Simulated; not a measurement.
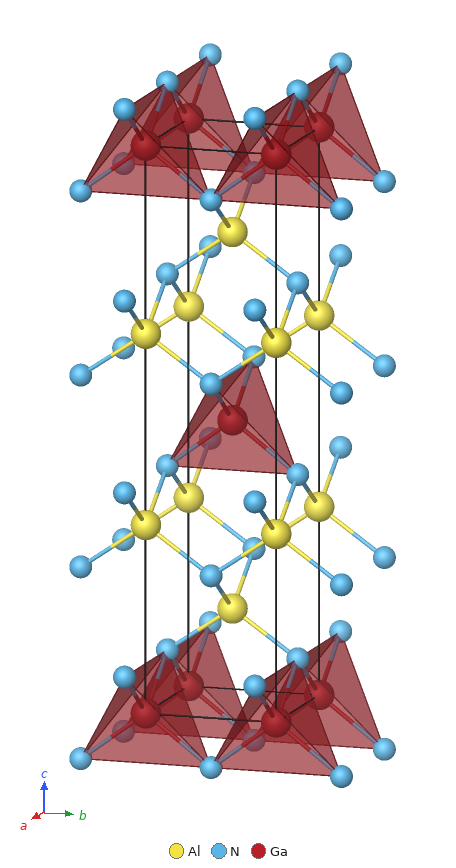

The image is a polyhedral drawing of a crystal, viewed slightly off an axis. Thin lines show the conventional unit cell, with boundary atoms drawn in all their periodic places. A few atoms beyond the faces are included.

Al2GaN3, space group I-4m2 (No. 119), a = 3.123 Å, b = 3.123 Å, c = 13.209 Å, α = 90.00°, β = 90.00°, γ = 90.00°. Provenance: a structure type filled with these elements by a generator (whether the compound takes this form wasn't checked). Earlier steps of the study, as a rule a relaxation of our own, may have changed the cell and positions, so they can lie some per cent off the listed ones. It went into a calculation with the program.

This one geometry was computed with an electronic-structure code (DFT, plane waves, PAW) at five levels of theory: HSE06, PBE, r2SCAN, PBE with spin-orbit coupling and PBE0. It was relaxed beforehand with r2SCAN.

**Which level gives the highest pressure at this volume, and what does that say about its equilibrium volume?**

Highest: PBE (5.2 GPa) and PBE with spin-orbit coupling (5.2 GPa), which points to the largest equilibrium volume. Lowest, with the smallest volume: HSE06 (-0.4 GPa) and PBE0 (-0.5 GPa). Levels within 0.5 GPa of each other can't be told apart.

**How does the band gap change with the level of theory?**

PBE with spin-orbit coupling: a gap of 3.22 eV, direct; PBE: a gap of 3.23 eV, direct; r2SCAN: a gap of 3.78 eV, direct; HSE06: a gap of 4.46 eV, indirect; PBE0: a gap of 5.19 eV, indirect.

**Collect the results in a table.**

| level | cutoff (eV) | k-mesh of the run's cell | gap (eV) | pressure (GPa) |
| --- | --- | --- | --- | --- |
| HSE06 | 420 | 6×6×6 | 4.46 | -0.4 |
| PBE | 420 | 12×12×12 | 3.23 | 5.2 |
| r2SCAN | 500 | 12×12×12 | 3.78 | 0.0 |
| PBE with spin-orbit coupling | 420 | 12×12×12 | 3.22 | 5.2 |
| PBE0 | 420 | 6×6×6 | 5.19 | -0.5 |

Gaps are taken on the k-mesh, the band path or extra points of each run.

Time and hardware: 5 timed runs behind this (inputs of 6 atoms) needed 8.7 s to 2 min of wall time each (median 41 s), on 4 threads of Arm Neoverse V2. Among them: PBE band structure, 8.7 s; r2SCAN single point, 16 s; PBE0 single point, 1.9 min; HSE06 single point, 2 min. Launch command: `dft run input.yaml --threads 4 --pin off --max-ram 6451MiB --backend cpu --events-out ev --progress --plain --runs-dir out`. Each time covers all that its run computed. The hosts were shared, so the times are rough. The program was a development build.
